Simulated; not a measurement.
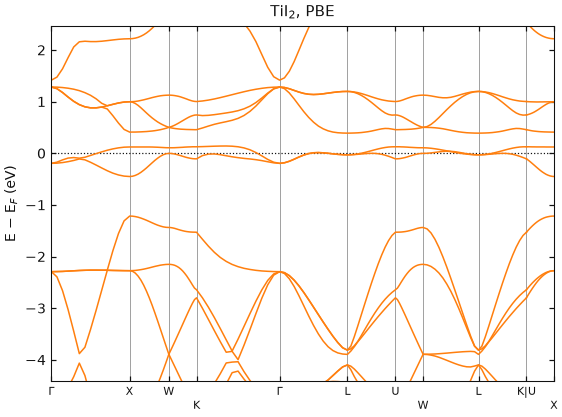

Write a caption that states what the plot shows.

Band structure of fluorite-type TiI2, space group Fm-3m, 3 atoms in the primitive cell (cubic a = 7.334 Å). Method: PBE, built-in PAW, no spin polarisation, no spin-orbit coupling, 5×5×5 k mesh, 420 eV cutoff, Fermi-Dirac smearing of 0.05 eV. Energies are counted from the Fermi level.

A metal: bands cross the Fermi level along this path. At K the nearest levels lie 0.11 eV below and 0.13 eV above the Fermi level.

Semilocal functionals often make such compounds metallic where correlation or magnetic order opens a gap, which also shifts bond lengths. Spin-orbit coupling is left out, which matters for I. The k mesh is thin for a metal, so its Fermi level is uncertain. The cell was built from a pattern and not relaxed, so its bond lengths can be off. Bands are joined in order of energy, so crossings between the computed points show as kinks or gaps.

The PBE band structure behind this (3 atoms in its input) took 5 s of wall time on 2 threads of Arm Neoverse V2, with a peak memory of 0.45 GiB. The host was shared, so the time is rough. The program was a development build.
